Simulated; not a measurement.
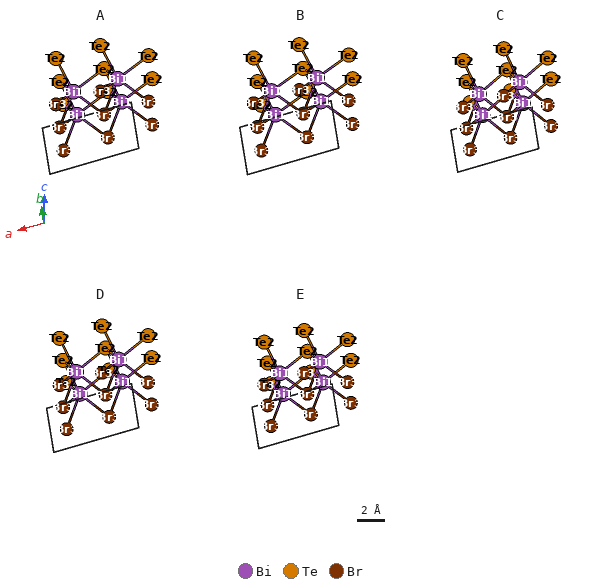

5 geometries from one relaxation of a slab of composition BiTeBr, in shuffled order. Style: ball-and-stick. Shown: the 2 × 2 repeat of the cell, outlined in the plane, without the vacuum, from a free direction.

Method: DFT, PBE, plane waves, PAW. Settings: plane-wave cutoff 420 eV; k-point mesh 12 × 12 × 1; occupations fermi dirac; smearing width 0.02 eV; no spin polarisation; cell and atoms relaxed; force threshold 0.005 eV/Å.

**Order the frames from highest to lowest energy.**

E, C, D, A, B. They are steps 0, 1, 2, 3, 10, at +1.728 eV per cell of the calculation, +0.709 eV per cell of the calculation, +0.229 eV per cell of the calculation, +35.8 meV per cell of the calculation relative to the last. Over 8 accepted moves (10 points after the start) the energy falls by 1.728 eV per cell of the calculation. Largest force component: 3.3 eV/Å at the start, 0.00021 eV/Å at the end. The SCF was repeated twice at an unchanged geometry on a basis and grid sized afresh for the cell, which shifted the energy by 13.5 meV per cell of the calculation at most. The largest move relative to the cell and the layer's centre is that of Br3, 0.14 Å along the normal (−c). Largest moves by element: Br 0.14 Å, Te 0.09 Å, Bi 0.05 Å. In the plane the drawn cell goes a 7.404 → 8.453 Å (+14.2 %), b 7.404 → 8.453 Å (+14.2 %). Near-neighbour distances that change, for instance: Bi1–Br3 2.799 → 3.157 Å, Bi1–Te2 2.799 → 3.062 Å. Bond angles that change, for instance: Te2–Bi1–Te2 82.8° → 87.3°, Bi1–Te2–Bi1 82.8° → 87.3°, Te2–Bi1–Br3 80.4° → 76.5°. The program noted that it reset the height of the cell.

Run time: a run of the PBE relaxation behind this (3 atoms in its input) needed 51 s (wall time) on 4 threads of Arm Neoverse V2, with a peak memory of 0.8 GiB. The command was `dft run input.yaml --threads 4 --pin off --max-ram 5529MiB --backend cpu --events-out ev --progress --plain --runs-dir out`. The host was shared, and the program was a development build.
